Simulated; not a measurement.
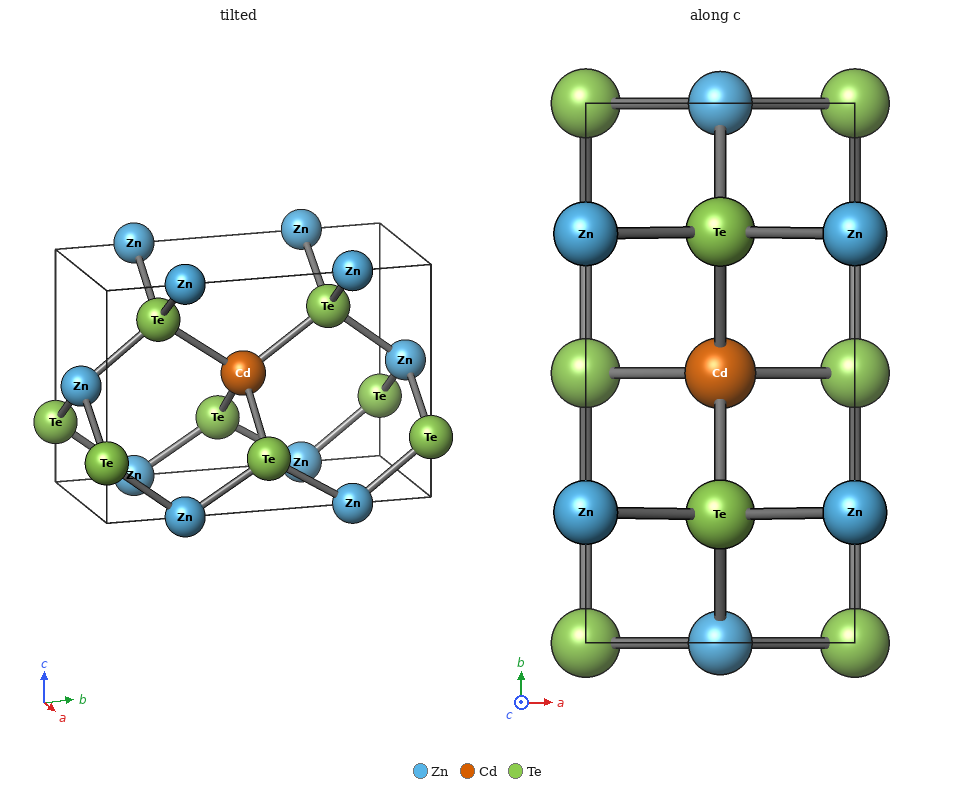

An orthographic ball-and-stick view of the structure, slightly off an axis and along the c axis. The conventional unit cell is outlined; an atom on or near a face, edge or corner is repeated at each equivalent position.

Zn₃CdTe₄, space group Pmm2 (No. 25), a = 4.438 Å, b = 8.899 Å, c = 6.294 Å, α = 90.00°, β = 90.00°, γ = 90.00°. Origin of the cell: a structure type filled with these elements by a generator (whether the compound takes this form wasn't checked). Earlier steps of the study, as a rule a relaxation of our own, may have changed the cell and positions, so they can lie some per cent off the listed ones. It went into a calculation with the program.

This one geometry was computed with an electronic-structure code (DFT, plane waves, PAW) at three levels of theory: PBE, PBE with spin-orbit coupling and r2SCAN.

**How does the band gap change with the level of theory?**

PBE with spin-orbit coupling: a gap of 0.61 eV, direct; PBE: a gap of 0.87 eV, direct; r2SCAN: a gap of 1.40 eV, direct.

**Collect the results in a table.**

| level | cutoff (eV) | k-mesh of the run's cell | gap (eV) | pressure (GPa) |
| --- | --- | --- | --- | --- |
| PBE | 420 | 6×4×4 | 0.87 | 0.0 |
| PBE with spin-orbit coupling | 420 | 6×4×4 | 0.61 | 0.1 |
| r2SCAN | 500 | 6×4×4 | 1.40 | -1.4 |

Gaps are taken on the k-mesh, the band path or extra points of each run.

Wall time of the runs with 8 atoms in the input: PBE single point, 61 s; r2SCAN single point, 96 s; PBE single point with spin-orbit coupling, 3.6 min. They ran on 4 threads of Intel Xeon 6975P-C (Granite Rapids). The times give a sense of scale, and aren't a controlled comparison. The hosts were shared, so the times are rough. The program was a development build.
